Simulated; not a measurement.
Ta₂O₅

```cif
data_structure
_symmetry_space_group_name_H-M 'P 1'
_symmetry_Int_Tables_number 1
_cell_length_a 6.6194
_cell_length_b 6.6194
_cell_length_c 3.9013
_cell_angle_alpha 90.000
_cell_angle_beta 90.000
_cell_angle_gamma 120.000
_cell_volume 148.04
loop_
_atom_site_label
_atom_site_type_symbol
_atom_site_fract_x
_atom_site_fract_y
_atom_site_fract_z
_atom_site_occupancy
Ta1 Ta 0.33333 0.66667 0.50000 1
Ta2 Ta 0.66667 0.33333 0.50000 1
O1 O 0.33333 0.66667 0.00000 1
O2 O 0.00000 0.50000 0.50000 1
O3 O 0.50000 0.50000 0.50000 1
O4 O 0.50000 0.00000 0.50000 1
O5 O 0.66667 0.33333 0.00000 1
```

Space group P6/mmm; a structure generated by program, which may or may not match a known phase.

These are results of an electronic-structure code, DFT PBE, scalar-relativistic, plane waves, PAW, not measurements.

In a PAW calculation such maps are meaningful between the atoms, not at the nuclei.

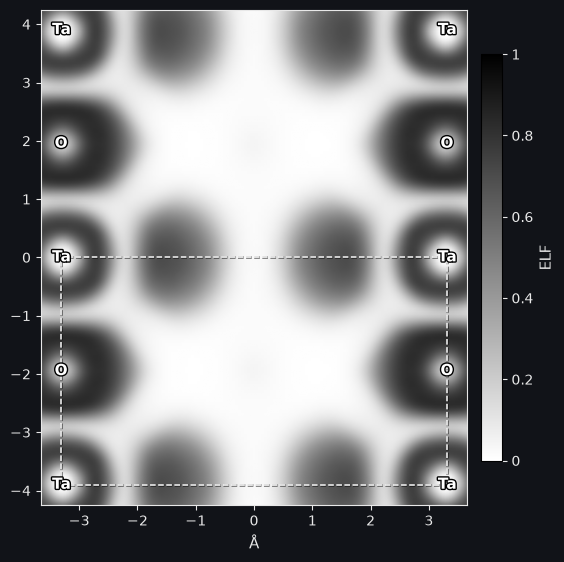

Figure 1. ELF on the (100) plane of the conventional cell.

Describe what can be read from this map.

- Atoms in the plane: Ta and O.
- The features right at Ta lie inside the PAW spheres, where the map follows smoothed inner orbitals and isn't to be read closely.

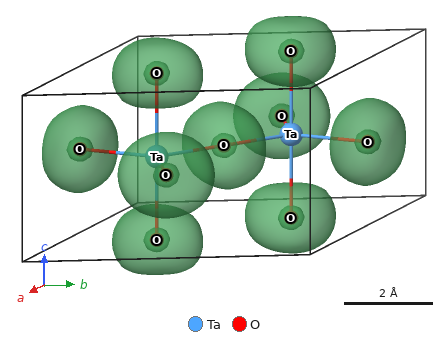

Figure 2. Isosurface of the electron localisation function at 0.6 (green), seen slightly off an axis. Only the valence region is drawn (cores and ρ < 0.01 e/Å³ removed). Sticks mark near contacts.

Identify the bonds, lone pairs and shells in this picture.

At this value the surface marks out five regions wrapped around O (the valence shell of each), counted in one cell of 7 atoms. Regions shared between cells count once. Profiles from the grid: Ta–O (1.91 Å): the ELF peaks at about 0.80 in the valence shell of O, 0.6 Å from its nucleus, and drops to about 0.25 between the two atoms (no shared electron pair shows on this line).

Does the calculation give a band gap?

It is gapped, with a Kohn–Sham gap of 2.5 eV on the k-point mesh, an upper bound to the gap of this method.

The PBE cell relaxation behind this (7 atoms in its input) took 21 s on one thread of AMD EPYC 7R43 (Zen 3), with a peak memory of 0.52 GiB. The command was `dft run input.yaml --threads 1 --pin off --max-ram 2560MiB --backend cpu --events-out ev --progress --plain --runs-dir out`. The host was shared, so the time is rough. The program was a development build.
